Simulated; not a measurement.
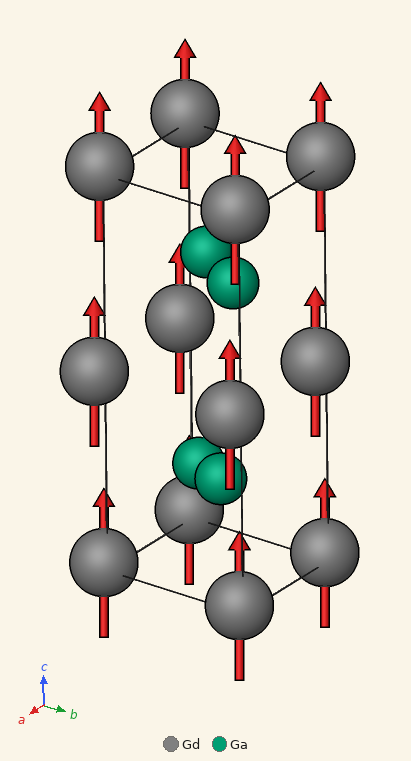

The crystal in a spheres-only representation, seen slightly off an axis. The wireframe shows the cell (the run's own, in a reduced setting). Arrows are the site magnetic moments above 0.25 μB; longer means larger, and red and blue are up and down (without spin-orbit coupling the axis itself is arbitrary).

This is the lowest state found for GdGa2. The numbers come from an electronic-structure code, DFT, PAW plane waves, PBE, using E_cut = 420 eV, k-points about 0.35 Å⁻¹ apart, Fermi-Dirac smearing of 0.1 eV, collinear spins.

Q: What is the magnetic arrangement?

A: Ferromagnetic (within this cell). Site moments: 2 Gd +6.9 to +7.0 μB. The net spin moment of the whole cell is 14.4 μB, including what lies between the atoms and on sites without an arrow.

About the cell: it is a known structure type with the cell strained and the atoms shaken on purpose, and it is unrelaxed. It went into a calculation with the program.

At this level of theory the cell isn't at rest (compressed, at 6 GPa and force components up to 2.6 eV/Å), so its distances can differ from those at equilibrium, the more so the softer the solid, and its magnetic state may change on relaxation.

Timing: the run behind this (6 atoms in its input) needed 2.1 min of wall time on one thread (processor not recorded). The program was a development build.
